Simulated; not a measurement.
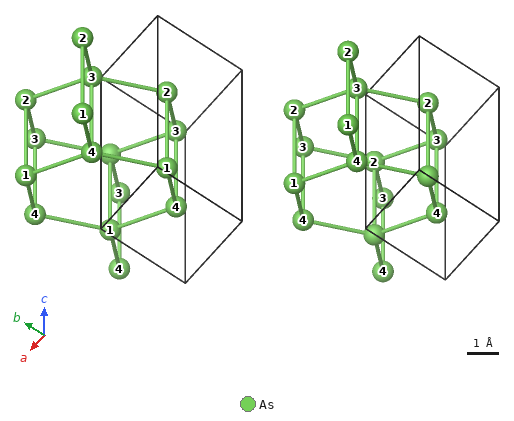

Two geometries of a crystal of As (a generated structure, set up in P6/mmm) (coarse preliminary run), drawn at one scale. One is the start of a relaxation, the other its converged end. The picture is a ball-and-stick view of the cell of the calculation, repeated 2 × 2 × 1 with one cell outlined, seen from a free direction.

The calculation used an electronic-structure code, DFT PBE, scalar-relativistic, plane waves, PAW. Settings: plane-wave cutoff 420 eV; k-point mesh 6 × 6 × 4; occupations gaussian; smearing width 0.1 eV; no spin polarisation; cell and atoms relaxed; force threshold 0.04 eV/Å; at most 70 steps.

**Which geometry has the lower energy?**

The left one is the relaxed one. The energy falls by 512 meV per atom in 5 accepted moves (7 points after the start). The largest force component goes from 3.2 to 0.00035 eV/Å. Pressure: 24.01 GPa at the start and −0.02 GPa at the end. At 2 points the geometry stayed and the basis and grid were re-selected for the new cell (energy shift of 2.9 meV per atom at most each time). The largest moves relative to the cell, 0.13 Å, are those of As1, As2, As3 and As4. As1 goes along +c. Cell: a = b 4.342 → 4.589 Å (+5.7 %), c 4.924 → 5.561 Å (+12.9 %). Volume +26.2 %. Some distances before and after: As1–As2 2.233 → 2.781 Å, As1–As4 2.507 → 2.649 Å, As1–As2 (another image) 2.691 → 2.781 Å. The space group stays P6/mmm (No. 191). The run took 58 s on 1 thread of Arm Neoverse N1, with other jobs on the host, peak memory 0.37 GiB.
